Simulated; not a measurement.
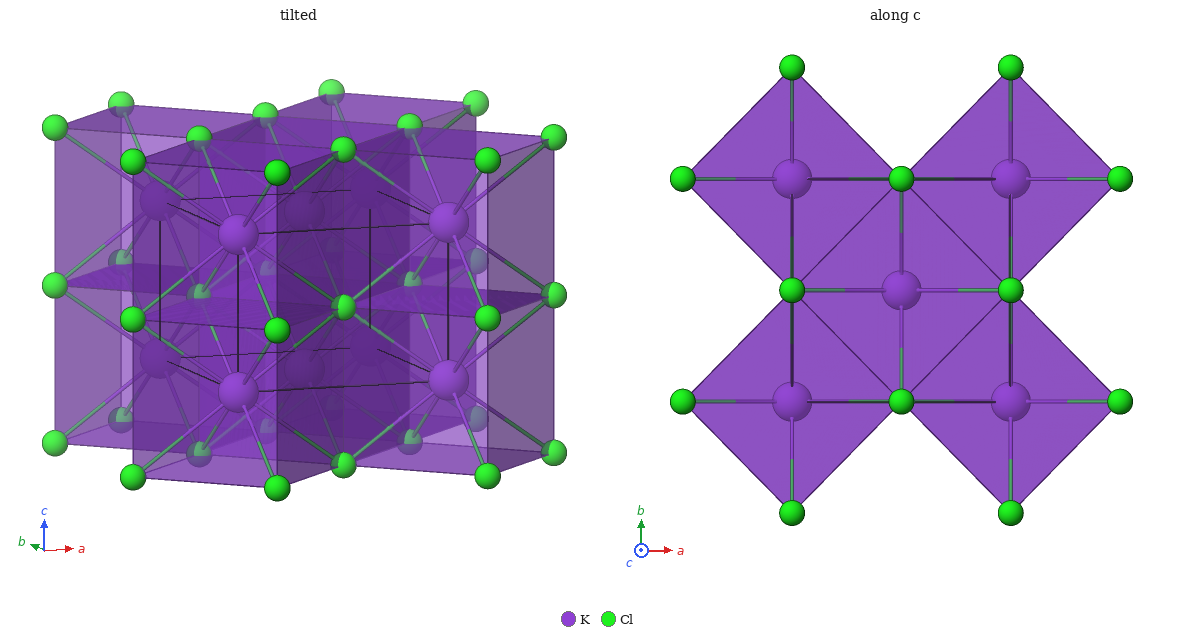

A polyhedral rendering, viewed slightly off an axis and along the c axis. The lines enclose the conventional unit cell; boundary atoms appear with their images. Some neighbours outside the box are added.

KCl, space group Cmmm (No. 65), a = 5.284 Å, b = 5.383 Å, c = 3.771 Å, α = 90.00°, β = 90.00°, γ = 90.00°. Provenance: a structure type filled with these elements by a generator (whether the compound takes this form wasn't checked). The cell was then strained or its atoms displaced on purpose. It went into a calculation with the program.

This one geometry was computed with an electronic-structure code (DFT, plane waves, PAW) at three levels of theory: PBE, HSE06 and r2SCAN. It was relaxed with r2SCAN and then strained.

### How does the band gap change with the level of theory?

PBE: a gap of 5.03 eV, indirect; r2SCAN: a gap of 5.80 eV, indirect; HSE06: a gap of 6.37 eV, indirect.

### Collect the results in a table.

| level | cutoff (eV) | k-mesh of the run's cell | gap (eV) | pressure (GPa) |
| --- | --- | --- | --- | --- |
| PBE | 420 | 8×8×8 | 5.03 | 1.1 |
| HSE06 | 420 | 6×6×6 | 6.37 | 0.6 |
| r2SCAN | 500 | 8×8×8 | 5.80 | 0.0 |

Gaps are taken on the k-mesh, the band path or extra points of each run.

Wall-clock times with 2 atoms in the input: PBE single point, 3.9 s; r2SCAN single point, 8.5 s; HSE06 single point, 1.9 min. They ran on 4 threads (processor not recorded). Launch command: `dft run input.yaml --threads 4 --pin off --max-ram 3686MiB --backend cpu --events-out ev --progress --plain --runs-dir out`. Each time covers all that its run computed. The program was a development build.
